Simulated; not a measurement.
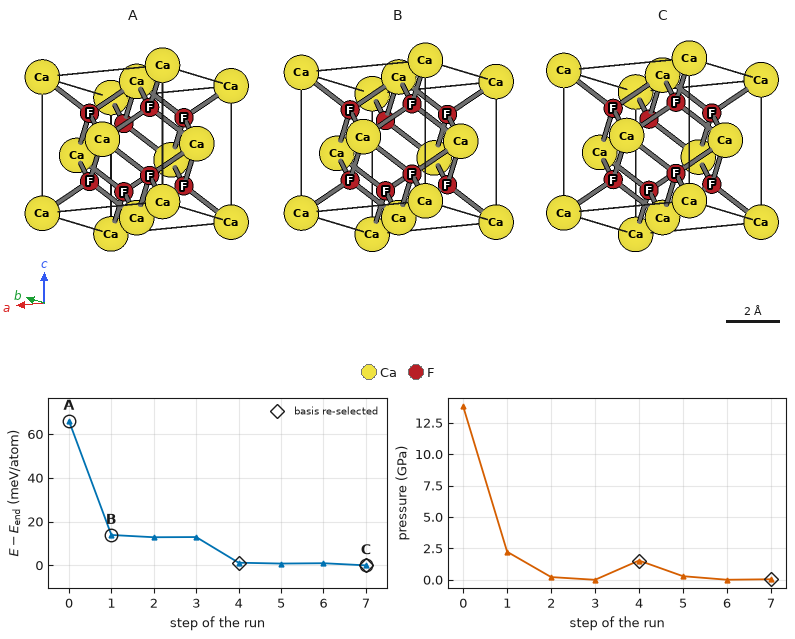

Frames of a relaxation of solid CaF₂ (built on the fluorite type), marked on the history of the run. Style: ball-and-stick. Shown: the conventional cell (4 times the calculation's cell), from a free direction. Lengths and directions refer to the drawn axes.

Theory: DFT, PBE, plane waves, PAW. Settings: plane-wave cutoff 420 eV; k-point mesh 8 × 8 × 8; occupations fermi dirac; smearing width 0.02 eV; no spin polarisation; cell and atoms relaxed; force threshold 0.005 eV/Å.

Q: Describe the path.

A: No atom moves by more than 0.005 Å relative to the cell. Cell: a = b = c 5.273 → 5.510 Å (+4.5 %). Volume +14.1 %. Some distances before and after: Ca–F 2.283 → 2.386 Å. The space group stays Fm-3m (No. 225). The energy falls by 66.1 meV per atom in 5 accepted moves (7 points after the start). All forces vanish by symmetry, so only the cell relaxes. Pressure: 13.81 GPa at the start and 0.05 GPa at the end. The SCF was repeated twice at an unchanged geometry on a basis and grid sized afresh for the cell, which shifted the energy by 11.7 meV per atom at most. Energy changes below include the shifts from bases selected anew. From step 0 to 1: volume +9.7 %, energy −52.2 meV per atom. From step 1 to 7: volume +4.0 %, energy −13.9 meV per atom.

Timing: the PBE relaxation behind this (3 atoms in its input) took 7.8 s on 2 threads of Arm Neoverse N1, with a peak memory of 0.29 GiB. Launch command: `dft run input.yaml --threads 2 --pin off --max-ram 2211MiB --backend cpu --events-out ev --progress --plain --runs-dir out`. The host was shared with other jobs. The program was a development build.
